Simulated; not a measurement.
```xyz
4
Lattice="4.3494 0.0000 0.0000 -2.1747 3.7667 0.0000 0.0000 0.0000 7.2973" Properties=species:S:1:pos:R:3 pbc="T T T"
Y     2.1747    1.2556    7.2748
Y     0.0000    2.5112    3.6261
S     2.1747    1.2556    4.5848
S     0.0000    2.5112    0.9362
```

Space group P6₃mc; started from the wurtzite prototype, which need not be the ambient phase; changed on purpose from its base cell (volume × 1.040); computed pressure about −2 GPa in this cell.

These are results of an electronic-structure code, DFT PBE, scalar-relativistic, plane waves, PAW, not measurements.

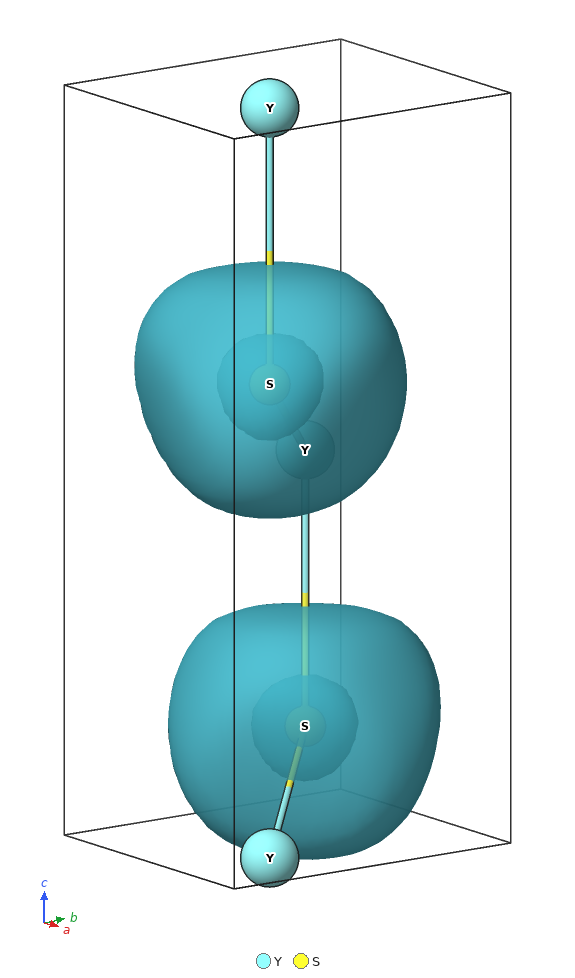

YS. Isosurface of the electron localisation function at 0.65 (cyan), seen slightly off an axis. Core shells and regions of very low density are left out. Sticks mark near contacts.

Core electrons are frozen (PAW), and the valence fields are smoothed inside the atomic spheres.

**What do the ELF domains correspond to?**

The surface consists of two regions wrapped around S (the valence shell of each), counted in one cell of 4 atoms. Any copies at cell faces, edges or corners count once. Along the contacts the grid gives the following. Y–S (2.69 Å): the ELF peaks at about 0.90 in the valence shell of S, 0.8 Å from its nucleus, and is about 0.30 at the midpoint.

The PBE fixed-volume relaxation behind this (4 atoms in its input) needed 31 s of wall time on 2 threads of Arm Neoverse V2, with a peak memory of 0.43 GiB. Launch command: `dft run input.yaml --threads 2 --pin off --max-ram 2662MiB --backend cpu --events-out ev --progress --plain --runs-dir out`. The host was shared, so the time is rough. The program was a development build.
